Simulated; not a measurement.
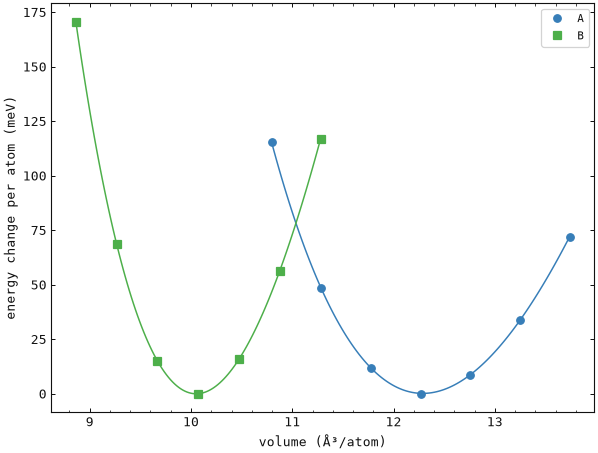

The figure compares two calculations of the energy against volume, each curve from its own zero. The first is for Fe, space group P6/mmm (No. 191).

The cell holds 3 atoms.

Method: plane-wave DFT, scalar-relativistic PAW made under PBE with cores redone for the functional, no dispersion; the given relaxed cell is scaled uniformly, energy at zero smearing counts from the unscaled cell, pressure at the given Fermi-Dirac smearing is positive in compression. Level: r2SCAN, spin-polarised. The state reached is ferromagnetic.

wave cutoff 500 eV; smearing width 0.05 eV; k mesh 10×10×15.

In the second, the level changes from r2SCAN with spin to r2SCAN without spin, each curve being scaled from that level's own relaxed cell. The second calculation uses k mesh 11×11×15 and smearing width 0.1 eV.

Which of A and B is the second calculation, and what did the change do?

Answer. B. The equilibrium volume falls from 12.29 to 10.05 Å³/atom (−18 %) and the bulk modulus rises from 163 to 309 GPa (+90 %). The moments swell the lattice: the magnetovolume effect.

For r2SCAN with spin, limits of the calculation: search for a lower magnetic state is off.

For r2SCAN without spin, limits of the calculation: held non-magnetic: a magnetic state may lie lower.

V0 and the bulk modulus come from third-order Birch–Murnaghan fits.

Time and hardware: 14 timed runs behind this (r2SCAN equation of state; inputs of 3 atoms) needed 25 to 80 s of wall time each (median 51 s), on one thread of Intel Xeon Platinum 8259CL (Skylake/Cascade Lake). Launch command: `dft run input.yaml --threads 1 --pin off --max-ram 3584MiB --backend cpu --events-out ev --progress --plain --runs-dir out`. The hosts were shared, and the program was a development build.
